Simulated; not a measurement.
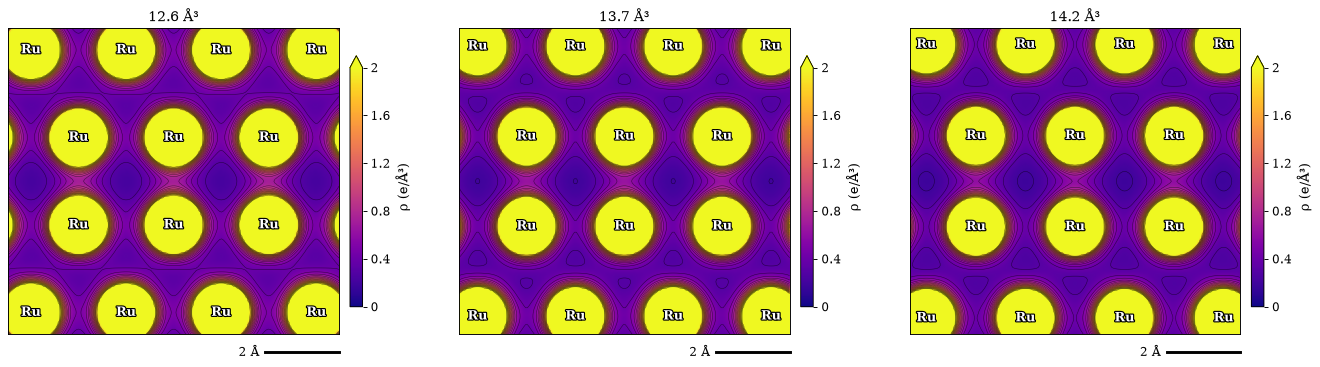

Ru. The valence pseudo-density of cells scaled evenly to different volumes (given per atom above each panel), on the (110) plane of each (indices in the axes of the cell below), at one length scale and on one colour scale.

A generated structure, not necessarily the stable one; computed without spin polarisation.

Level of theory: DFT, PBEsol, plane waves (420 eV) with PAW, scalar-relativistic.

The largest cell:

```
CELL_PARAMETERS angstrom
4.38632 0.00000 0.00000
-2.19316 3.79866 0.00000
0.00000 0.00000 2.75282
ATOMIC_POSITIONS crystal
Ru 0.00000 0.00000 0.00000
Ru 0.33333 0.66667 0.50000
Ru 0.66667 0.33333 0.50000
```

| volume (Å³/atom) | Ru–Ru contact in the plane (Å) | ρ at its midpoint (e/Å³) | pressure (GPa) | 
| --- | --- | --- | --- |
| 12.56 | 2.372 | 0.723 | 33.2 | 
| 13.65 | 2.439 | 0.643 | 0.0 | 
| 14.20 | 2.471 | 0.606 | −11.6 | 
| 14.74 | 2.502 | ? | ? | 
| 15.29 | 2.532 | 0.541 | −28.0 | 

Estimate the missing row, and compare with the calculation.

Answer. Over the known rows ln ρ falls by 1.81 per Å of Ru–Ru distance (a least-squares line), which gives 0.572 e/Å³ at 2.502 Å; the calculation gives 0.572 e/Å³. For the pressure, a straight line in volume between the neighbouring rows gives −19.7 GPa; the calculation gives −20.8, lower because pressure rises ever faster on compression.

Time and hardware: 5 timed runs behind this (PBEsol equation of state; inputs of 3 atoms) took 3.6 to 4.9 s of wall time each (median 4 s), on 2 threads of Arm Neoverse V1. The hosts were shared, and the program was a development build.
